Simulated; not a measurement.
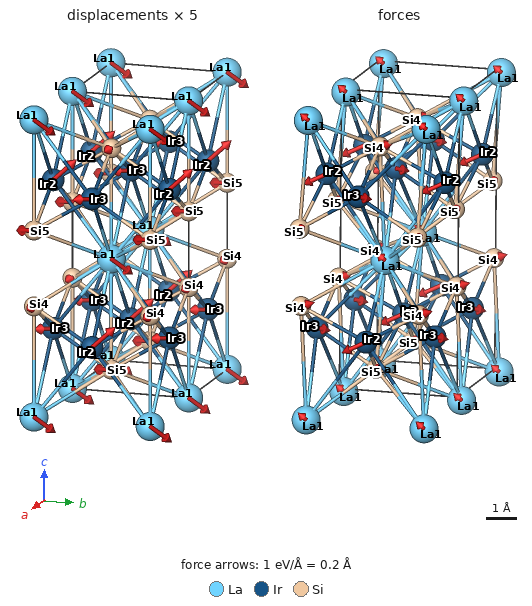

Left: a crystal of LaSi2Ir2 (built on the ThCr2Si2 type), with red arrows for the displacements applied to it (without the part that the change of the cell carries along). Right: the displaced structure with the computed forces. Besides, the cell is strained by +2.1 % roughly along [1 3 1], +0.4 % along [1 3 −2], −0.9 % roughly along [3 −1 0] (volume +1.7 %). Style: ball-and-stick. Shown: the conventional cell (2 times the calculation's cell), repeated 2 × 1 × 1 with one cell outlined, slightly off an axis. Lengths and directions refer to the drawn axes.

Computed with an electronic-structure code, DFT PBE, scalar-relativistic, plane waves, PAW. Settings: plane-wave cutoff 420 eV; k-point mesh 10 × 10 × 10; occupations gaussian; smearing width 0.05 eV; no spin polarisation.

Q: Where do the forces point?

A: Atoms are displaced by up to 0.23 Å (root mean square over those that move 0.19 Å) relative to the cell: Ir2 0.23 Å along [0 3 1], La1 0.21 Å along [−2 2 −1], Si5 0.20 Å roughly along [−2 −3 0]. No relaxation follows. Some distances before and after: Ir–La 3.318 → 3.029 to 3.639 Å, La–Si 3.214 → 2.930 to 3.450 Å, Ir–Si 2.428 → 2.228 to 2.638 Å, La–Si 3.861 → 3.813 to 4.020 Å. The space group (tolerance 0.01 Å) goes from I4/mmm (No. 139) to P1 (No. 1). It costs 217 meV per atom. Pressure: 0.0 GPa before, 2.9 GPa after. The principal stresses (compression positive) are 7.6 GPa roughly along [1 −1 0], 2.2 GPa along [2 3 2], −1.3 GPa along [3 3 −1]. The largest force is 4.7 eV/Å, on Ir2, roughly along [1 −3 −1]. The forces mostly point back along the displacements (cosine −0.83). Both are metals.

Wall-clock times with 5 atoms in the input: PBE single point, 50 s; PBE cell relaxation, 83 s. They ran on 4 threads of AMD EPYC (Zen 3). Launch command: `dft run input.yaml --threads 4 --pin off --max-ram 8192MiB --backend cpu --events-out ev --progress --plain --runs-dir out`. This isn't a like-for-like benchmark. The hosts were shared with other jobs. The program was a development build.
